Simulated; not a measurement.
Al

```
Al
1.0
     2.85051    0.05779   -0.00554
    -1.47511    2.43938   -0.00709
     0.00899    0.02000    4.72914
Al
2
Cartesian
  -0.0265 1.6605 3.5403
  1.4109 0.8566 1.1762
```

Space group P6₃/mmc (the run itself found P-1); a structure generated by program, which may or may not match a known phase.

The calculation used an electronic-structure code, DFT PBE, scalar-relativistic, plane waves, PAW.

The density is the valence pseudo-density of a PAW calculation; it isn't the true density close to the nuclei.

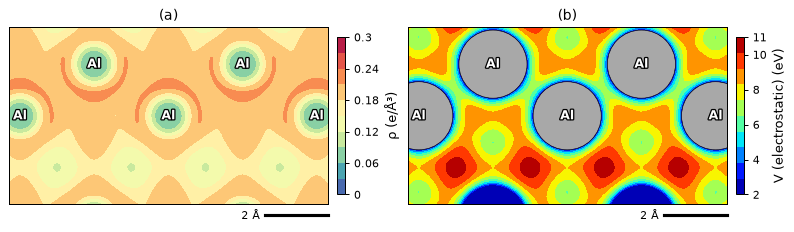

Figure 1. (a) valence electron density; (b) electrostatic potential (local pseudopotential plus Hartree) felt by an electron on the (110) plane of the conventional cell. Grey discs cover the atomic cores in the potential map.

### Interpret the plot.

- Atoms in the plane: Al.
- Between the atoms the lowest density in this plane is 0.12 e/Å³.
- Outside the cores the potential energy rises away from the atoms and is highest about 2.0 Å from the nearest atoms; its zero is arbitrary.

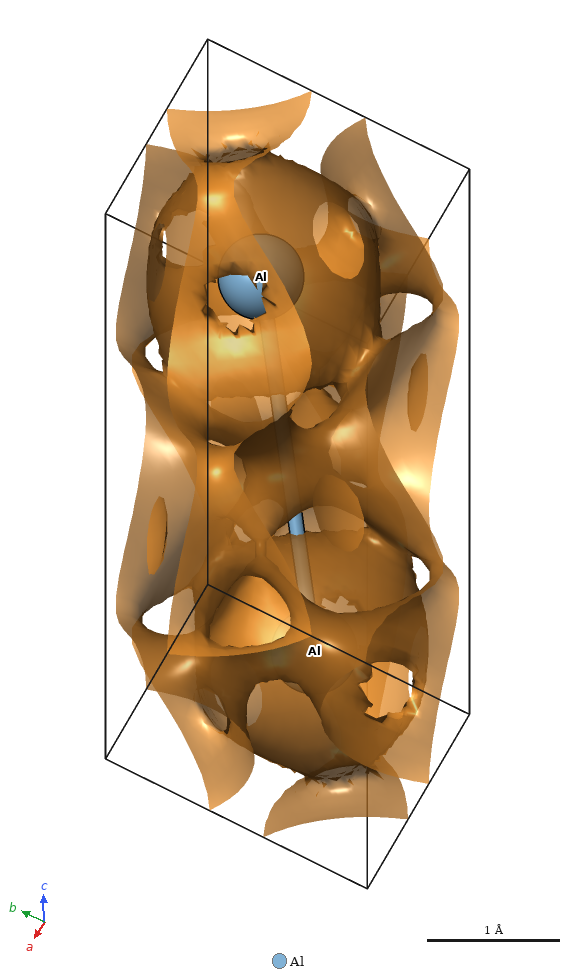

Figure 2. Isosurface of the electron localisation function at 0.55 (orange), seen at an oblique angle. Core shells and regions of very low density are left out. Sticks mark near contacts.

### Identify the bonds, lone pairs and shells in this picture.

The surface consists of one network that runs through the whole crystal, counted in one cell of 2 atoms. Any copies at cell faces, edges or corners count once. There are no localised bonds or lone pairs at this value. Profiles from the grid: Al–Al (2.85 Å): the ELF peaks at about 0.65 between the atoms.

### Does the calculation give a band gap?

It is gapless in this calculation (a metal or semimetal).

The PBE single point behind this (2 atoms in its input) took 56 s (wall time) on one thread of Intel Xeon 6975P-C (Granite Rapids), with a peak memory of 1.5 GiB. Command: `dft run input.yaml --threads 1 --pin off --max-ram 3072MiB --backend cpu --events-out ev --progress --plain --runs-dir out`. The host was shared with other jobs. The program was a development build.
